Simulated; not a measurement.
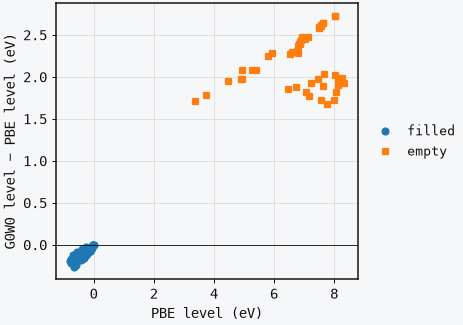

Change of each level from PBE to G0W0 against its PBE energy, both sets counted from their own valence top.

System: NaGaO2, space group R-3m, 4 atoms in the primitive cell, relaxed with r2SCAN; a = 2.977 Å, c = 15.946 Å (hexagonal axes). Starting point: PBE, built-in PAW set, no spin polarisation, no spin-orbit coupling, 6×6×6 k mesh, 420 eV cutoff, fixed occupations. Many-body step: G0W0 with empty bands 66, screening cutoff 80 eV and frequency treatment contour deformation.

Question: By how much does the gap open?

Answer: Over the k points that were corrected, the smallest gap goes from 3.38 eV in PBE ((0.17, 0.33, 0.33) to Γ) to 5.10 eV in G0W0 ((0.17, 0.33, 0.33) to Γ), a change of +1.72 eV (+51 %).

Question: Is the correction a rigid shift of the empty levels?

Answer: Counted from the valence top, the lowest empty level moves by +1.72 eV at Γ, +2.07 eV at Z and +2.08 eV at (0.17, 0.33, 0.33); over the 31 points that were corrected the shifts run from +1.72 to +2.72 eV: a spread of 1.00 eV on a mean of 2.33 eV, so one scissor shift doesn't describe this level. Only two empty levels a point were corrected, so a higher one could drop under them. The top filled level also moves against the valence top, by −0.17 eV at (0.17, −0.50, −0.17).

Question: What are the quasiparticle weights at the band edges?

Answer: The quasiparticle weight (renormalisation factor) lies between 0.77 and 0.84 for the top filled and first empty levels.

| k point | PBE direct gap (eV) | G0W0 direct gap (eV) |
| --- | --- | --- |
| Γ | 3.55 | 5.34 |
| Z | 5.04 | 7.18 |
| (0.17, 0.33, 0.33) | 5.39 | 7.47 |

The filled d shell of Ga makes such GW gaps lie low. The k mesh is thin for GW. The cell was built by a generator and needn't be a form met in nature. Bands, cutoffs and mesh are finite, so these values aren't at the basis limit.

Timing: the run behind this (4 atoms in its input) needed 5.4 min of wall time on 2 threads of Arm Neoverse N1, with a peak memory of 0.45 GiB. The command was `dft run input.yaml --threads 2 --pin off --max-ram 3686MiB --backend cpu --events-out ev --progress --plain --runs-dir out`. The host was shared with other jobs. The program was a development build.
